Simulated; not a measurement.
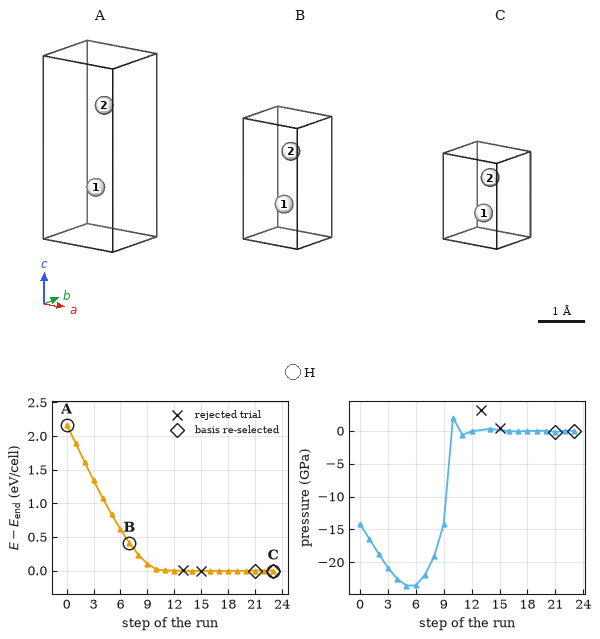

Frames of a relaxation of crystalline H (a generated structure, set up in P6_3/mmc), marked on the history of the run. A ball-and-stick model of the cell of the calculation, seen slightly off an axis.

Case: cell and atoms relaxed from a first guess.

These are results of DFT, PBE, PAW with the program's default frozen-core files, scalar-relativistic, not measurements.

The input:
```yaml
crystal:
  lattice:
    - [2.5123336524, 0.0, 0.0]
    - [-1.2561668262, 2.1757447658, 0.0]
    - [0.0, 0.0, 4.0699805169]
  atoms:
    - { symbol: H, position: [0.3333333333, 0.6666666667, 0.25] }
    - { symbol: H, position: [0.6666666667, 0.3333333333, 0.75] }
kpoints:
  mp_grid: { grid: [17, 17, 9] }
scf:
  occupations: { method: fermi_dirac, width: 0.05 }
hamiltonian:
  xc: pbe
  pseudopotentials: { kind: paw }
output:
  forces: true
  stress: true
relax:
  f_tol: 0.005
  max_steps: 80
  cell: {}
```

Command:
```bash
dft run input.yaml --threads 1 --pin off --max-ram 2048MiB --backend cpu --events-out ev --progress --plain --runs-dir out
```

Q: Describe the path.

A: The atoms keep their places relative to the cell (all moves are under 0.005 Å). Cell: a = b 2.512 → 1.932 Å (−23.1 %), c 4.070 → 1.905 Å (−53.2 %). Volume −72.3 %. The space group stays P6_3/mmc (No. 194). Over 19 accepted moves (23 points after the start) the energy falls by 2.170 eV per cell of the calculation. All forces vanish by symmetry, so only the cell relaxes. Pressure: −14.16 GPa at the start and 0.01 GPa at the end. The line search rejected the trial steps at points 13, 15 of the run, counted from 0. The SCF was repeated twice at an unchanged geometry on a basis and grid sized afresh for the cell, which shifted the energy by 4.9 meV per cell of the calculation at most. The run took of the order of 10 core-seconds on a shared host. Energy changes below include the shifts from bases selected anew. From step 0 to 7: volume −60.0 %, energy −1.758 eV per cell of the calculation. From step 7 to 23: volume −30.8 %, energy −0.413 eV per cell of the calculation.
